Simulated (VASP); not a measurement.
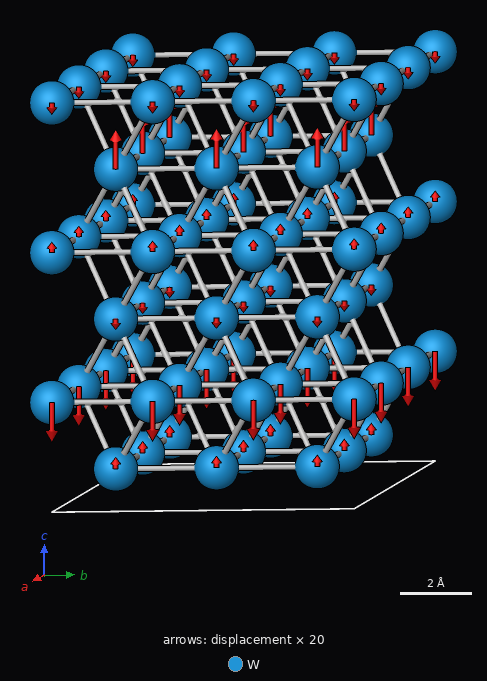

This is a relaxation of a slab of composition W. The starting structure is drawn; red arrows show the displacements, 20 times their true length.

The picture is a ball-and-stick view of the 3 × 3 repeat of the cell, outlined in the plane, without the vacuum, seen slightly off an axis.

The run lets the atoms move in a fixed cell.

Level of theory: Kohn-Sham DFT of a periodic cell, PBE, VASP PAW PBE potentials, recommended in VASP 6.6.1.

The input:
```
PREC = Accurate ; ENCUT = 520
EDIFF = 1E-6 ; ISMEAR = 1
SIGMA = 0.1 ; LREAL = False
LASPH = True ; NELM = 120
ALGO = Fast ; ISIF = 2
LWAVE = False ; LCHARG = False
LDIPOL = True ; IDIPOL = 3
DIPOL = 0.5 0.5 0.500 ; GGA = PE
IBRION = 2 ; NSW = 90
EDIFFG = -0.02 ; KPAR = 2
```

Run as
```bash
cat potpaw_PBE.64/W_sv/POTCAR > POTCAR
mpirun -np 2 vasp_std > vasp.out
```

### What did the optimiser do to the structure, and how much energy did it gain?

The largest moves relative to the structure's centre, 0.058 Å, are those of W atoms. The cell stays as it was. Some distances before and after: W–W 2.716 → 2.656 Å, W–W 3.180 → 3.129 Å, W–W 2.716 → 2.750 Å, W–W 3.180 → 3.209 Å. After 8 geometry steps the energy has fallen by 65.1 meV per cell of the calculation. The largest force component goes from 0.92 to 0.018 eV/Å.

Cost: the PBE relaxation behind this (6 atoms in its input) took 27 min (wall time) on 2 MPI ranks of AMD EPYC 9R45 (Zen 5). The host was shared with other jobs, which can slow a run.
